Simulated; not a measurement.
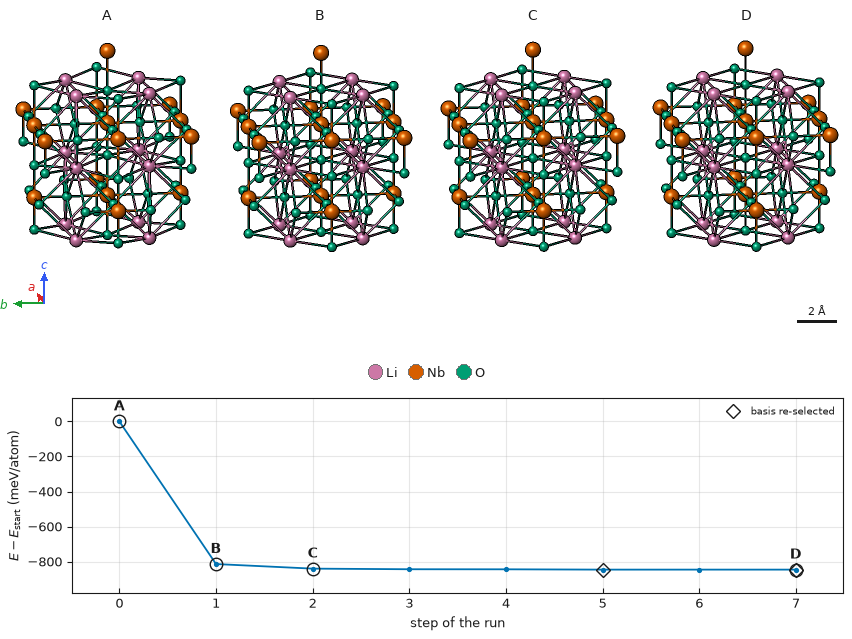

Frames of a relaxation of crystalline LiNbO₃ (built on the CsInF3-225 type type), marked on the history of the run. Style: ball-and-stick. Shown: the atoms within 5.8 Å of the atom that moves most (axes of the conventional cell (4 times the calculation's cell)), from a free direction. Lengths and directions refer to the drawn axes.

The calculation used DFT, PBEsol, plane waves, PAW. Settings: plane-wave cutoff 420 eV; k-point mesh 6 × 6 × 6; occupations fermi dirac; smearing width 0.03 eV; no spin polarisation; cell and atoms relaxed; force threshold 0.01 eV/Å; at most 120 steps.

**Describe the path.**

After 5 accepted moves (7 points after the start) the energy has fallen by 846 meV per atom. Largest force component: 14 eV/Å at the start, under 0.0001 eV/Å at the end. Pressure: 34.14 GPa at the start and 0.01 GPa at the end. The SCF was repeated twice at an unchanged geometry on a basis and grid sized afresh for the cell, which shifted the energy by 1.8 meV per atom at most. The largest moves relative to the cell, 0.21 Å, are those of O atoms. Li and Nb stay in place. The volume changes by +3.3 %, with a = b = c 7.769 → 7.852 Å (+1.1 %). Near-neighbour distances that change, for instance: Nb–O 1.732 → 1.963 Å, Nb–O 2.152 → 1.963 Å, Li–O 2.755 → 2.776 Å. The space group (tolerance 0.01 Å) goes from Fm-3m (No. 225) to Pm-3m (No. 221). Cost: 11 s on 4 threads of Arm Neoverse V1, with other jobs on the host, peak memory 0.5 GiB. Energy changes below include the shifts from bases selected anew. From step 0 to 1: O atoms move most (0.19 Å), volume −2.6 %, energy −814 meV per atom. From step 1 to 2: volume +4.2 %, energy −26.2 meV per atom. From step 2 to 7: volume +1.7 %, energy −5.7 meV per atom.

```json
{"step": "0", "E − E(0), meV/atom": "0.00", "largest force component, eV/Å": "14.0579", "pressure, GPa": "34.14", "volume, Å³/atom": "11.721", "note": ""}
{"step": "1", "E − E(0), meV/atom": "-813.96", "largest force component, eV/Å": "1.1692", "pressure, GPa": "13.37", "volume, Å³/atom": "11.416", "note": ""}
{"step": "2", "E − E(0), meV/atom": "-840.12", "largest force component, eV/Å": "0.7117", "pressure, GPa": "3.39", "volume, Å³/atom": "11.901", "note": ""}
{"step": "3", "E − E(0), meV/atom": "-843.63", "largest force component, eV/Å": "0.0013", "pressure, GPa": "-0.90", "volume, Å³/atom": "12.141", "note": ""}
{"step": "4", "E − E(0), meV/atom": "-843.98", "largest force component, eV/Å": "0.0001", "pressure, GPa": "0.00", "volume, Å³/atom": "12.087", "note": ""}
{"step": "5", "E − E(0), meV/atom": "-845.78", "largest force component, eV/Å": "0.0001", "pressure, GPa": "0.27", "volume, Å³/atom": "12.087", "note": "same geometry, new basis"}
{"step": "6", "E − E(0), meV/atom": "-845.73", "largest force component, eV/Å": "0.0000", "pressure, GPa": "0.01", "volume, Å³/atom": "12.103", "note": ""}
{"step": "7", "E − E(0), meV/atom": "-845.78", "largest force component, eV/Å": "0.0000", "pressure, GPa": "0.01", "volume, Å³/atom": "12.103", "note": "same geometry, new basis"}
```
